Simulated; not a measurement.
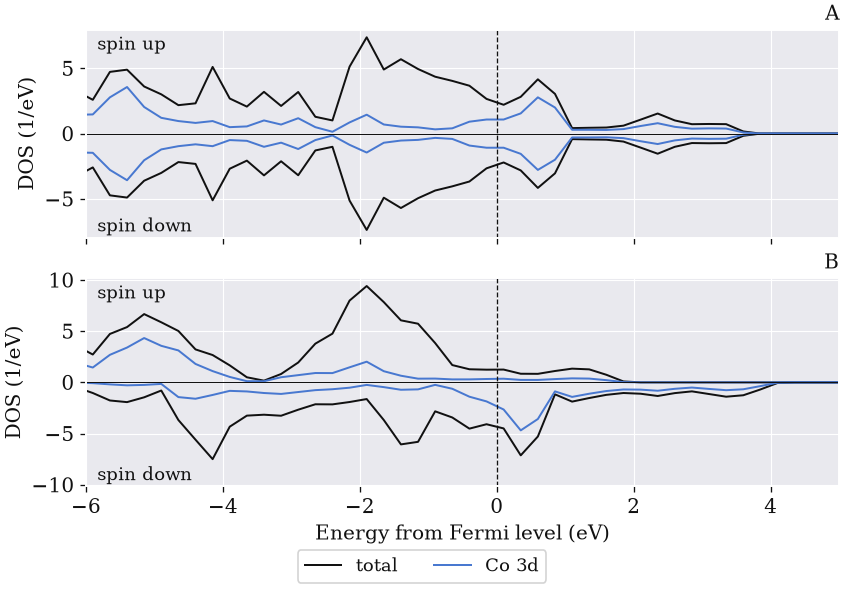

Spin-resolved densities of states of SrCoO₃, space group Pm-3m (No. 221), 10 atoms in the cell, in two magnetic states on the same cell (spin down negative; each from its own Fermi level). DFT with r2SCAN, PAW plane waves, spin-polarised, 4×6×4 k mesh, 500 eV cutoff, Fermi-Dirac smearing of 0.084 eV.

**Which panel is which state: antiferromagnetic and ferromagnetic?**

A is antiferromagnetic (net moment 0.0 μB, local moments 6.4 μB in all, metal); B is ferromagnetic (net moment 6.1 μB, local moments 6.3 μB in all, metal). Unequal spin channels mark a net moment; equal ones mean that moments cancel or are absent.

**Which of these states is lowest in energy?**

The ferromagnetic one; the antiferromagnetic state lies 23 meV an atom higher. Other orders weren't compared here.

The structure was built from a prototype or by substitution, so it need not be a known phase.

Of two timed runs behind this (inputs of 10 atoms), the shorter took 2.8 min of wall time and the longer 3 min, on 2 threads (processor not recorded). The program was a development build.
